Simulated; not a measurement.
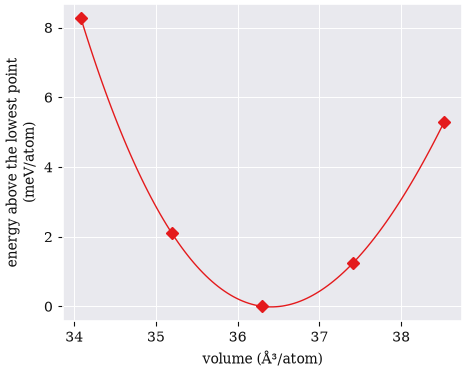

The figure shows the energy above the lowest point against volume for CsCl, space group Pm-3m (No. 221) (one of a set of cubic test structures, which need not be the stable phase).

Calculation (development build): equation of state of a cubic crystal from periodic Kohn-Sham density functional theory without spin, third-order Birch-Murnaghan fit to the free energies; pressure corrected for the finite basis. Level: HSE06.

- structure type: CsCl
- atoms in cell: 2
- space group number: 221
- lattice centring: simple cubic
- k mesh: 4×4×4
- occupation method: Fermi–Dirac
- occupation width: 0.05 eV
- wave cutoff: 420 eV
- datasets: soft-1 PAW
- density tolerance: 1e-10 eV
- bands: 12
- density cutoff ratio: 4
- search for lower states: default
- exchange singularity: regularized

From this curve and the settings, what does the calculation give for the pressure at the same points?

The pressure falls from 1.218 GPa at volume 34.08 Å³/atom to −0.760 GPa at 38.53 Å³/atom, and changes sign near 36.4 Å³/atom.

```csv
volume (Å³/atom),pressure (GPa)
34.08,1.218
35.19,0.580
36.30,0.050
37.41,-0.390
38.53,-0.760
```
